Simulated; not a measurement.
System: Ge, space group P6_3/mmc (No. 194).

Structure:
```
Ge
1.0
     3.02547    0.00000    0.00000
    -1.51273    2.62013    0.00000
     0.00000    0.00000    9.50919
Ge
4
Direct
  0.00000 0.00000 0.00000
  0.00000 0.00000 0.50000
  0.33333 0.66667 0.25000
  0.66667 0.33333 0.75000
```

One of the inputs:
```
crystal:
  lattice:
    - [2.9845786197, 0.0, 0.0]
    - [-1.4922893098, 2.5847209042, 0.0]
    - [0.0, 0.0, 9.3806729222]
  atoms:
    - { symbol: Ge, position: [1.0, 0.0, 1.0] }
    - { symbol: Ge, position: [1.0, 0.0, 0.5] }
    - { symbol: Ge, position: [0.3333333333, 0.6666666667, 0.25] }
    - { symbol: Ge, position: [0.6666666667, 0.3333333333, 0.75] }
hamiltonian:
  xc: r2scan
  pseudopotentials:
    kind: paw
    paw:
      Ge: "pseudopotentials/Ge.paw"
basis:
  ecutwfc: 500
  fft_grid_basis: typed
kpoints:
  mp_grid: { grid: [13, 13, 4], shift: [0, 0, 0] }
magnetization:
  spin_polarized: false
scf:
  occupations: { method: fermi_dirac, width: 0.1 }
  lower_state_search: "off"
output:
  stress: true
```

Run as:
```bash
dft run input.yaml --threads 1 --pin off --max-ram 3584MiB --backend cpu --events-out ev --progress --plain --runs-dir out
```

How it was computed, with an electronic-structure code: plane-wave DFT, scalar-relativistic PAW made under PBE with cores redone for the functional, no dispersion; the given relaxed cell is scaled uniformly, energy at zero smearing counts from the unscaled cell, pressure at the given Fermi-Dirac smearing is positive in compression. Level: r2SCAN, no spin polarisation.

wave cutoff 500 eV; smearing width 0.1 eV; k mesh 13×13×4.

V(given) is 18.85 Å³/atom.

Describe the result: the energy change per atom and pressure against V/V(given). The V/V(given) takes the values 0.88, 0.92, 0.96, 1.00, 1.04, 1.08, 1.12.

A third-order Birch–Murnaghan fit gives V0 = 18.90 Å³/atom, B0 = 66.8 GPa and B′ = 4.3. The energy change per atom is 74.79 meV at V/V(given) 0.88 and 43.99 meV at 1.12; the lowest computed point is at V/V(given) 1.00 (0.00 meV). The pressure falls from 11.77 GPa at V/V(given) 0.88 to −5.79 GPa at 1.12, and changes sign near 1.00.

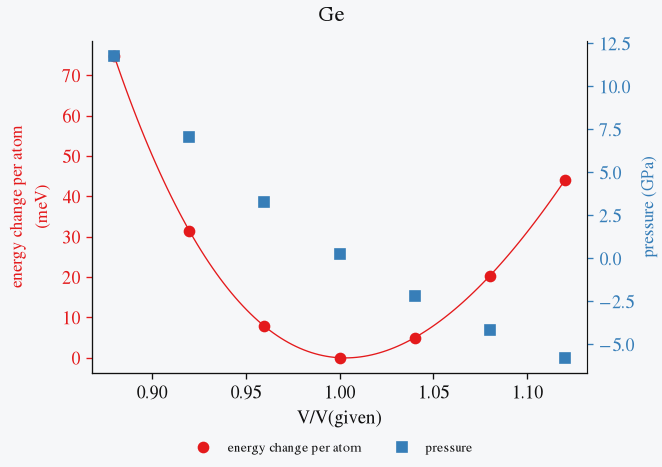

Run times: 7 timed runs behind this (r2SCAN equation of state; inputs of 4 atoms) took 28 to 37 s of wall time each (median 31 s), on one thread of Intel Xeon Platinum 8259CL (Skylake/Cascade Lake). The hosts were shared, and the program was a development build.
